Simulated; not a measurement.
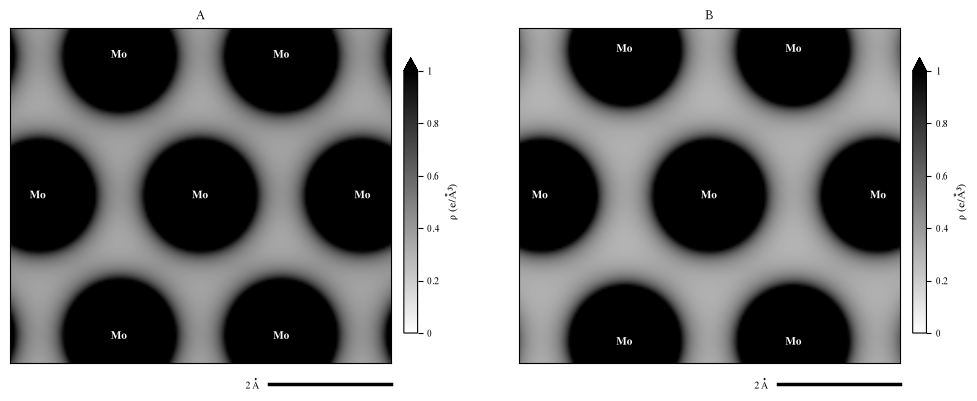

Mo. The valence electron density of two cells that differ in size, on the (001) plane of each (indices in the axes of the calculation cell), at one length scale and on one colour scale; one has 14.4 and the other 16.2 Å³ an atom.

Method: DFT, PBEsol, plane waves (420 eV) with PAW, scalar-relativistic.

### Which is the denser cell? Describe the effect of the change.

Panel A is the smaller cell, by 12 % in volume. From the larger cell to the smaller, the shortest Mo–Mo contact goes from 2.77 to 2.66 Å, and the density at its midpoint from 0.36 to 0.43 e/Å³; the pressure goes from −9 to 25 GPa.

Timing: of two timed runs behind this (PBEsol equation of state), the shorter took 1.8 s of wall time and the longer 2.3 s, on 2 threads of Arm Neoverse V2. Shared hosts; development build.
